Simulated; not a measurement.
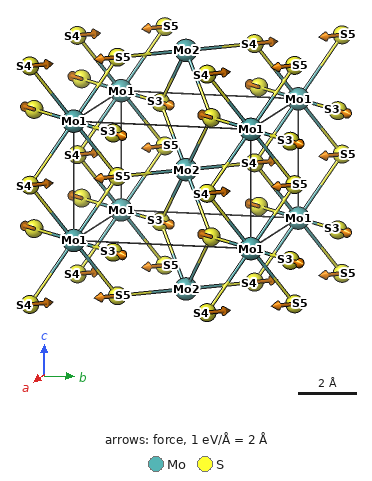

Starting geometry of solid MoS$_{2}$ (built on the rutile type) with the computed forces as orange arrows. A ball-and-stick model of the cell of the calculation, seen slightly off an axis.

Theory: DFT, PBE, plane waves, PAW. Set-up: plane-wave cutoff 420 eV; k-point mesh 4 × 4 × 6; occupations fermi dirac; smearing width 0.02 eV; no spin polarisation; cell and atoms relaxed; force threshold 0.005 eV/Å.

**Is this structure relaxed? If not, where do the atoms go?**

It isn't relaxed: the largest force vector, on S atoms, is 0.48 eV/Å. Measured relative to the changing cell, the final displacements run against the starting forces (cosine between the two patterns −1.00). Over 7 accepted moves (8 points after the start) the energy falls by 979 meV per atom. The largest force component goes from 0.34 to 0.0023 eV/Å. Pressure: −20.04 GPa at the start and 0.00 GPa at the end. The SCF was repeated once at an unchanged geometry on a basis and grid sized afresh for the cell, which shifted the energy by 0.5 meV per atom at most. The largest moves relative to the cell, 0.16 Å, are those of S atoms. Mo stays in place. The volume changes by −34.5 %, with a = b 6.363 → 5.875 Å (−7.7 %), c 4.200 → 3.225 Å (−23.2 %). Some distances before and after: Mo–S 2.745 → 2.377 Å, Mo–S 2.736 → 2.400 Å. Among the angles between lasting bonds that change: S–Mo–S 100.2° → 84.4°, Mo–S–Mo 100.2° → 84.4°, S–Mo–S 79.8° → 95.6°. The space group stays P4_2/mnm (No. 136). The run took roughly 40 core-seconds on a shared host.
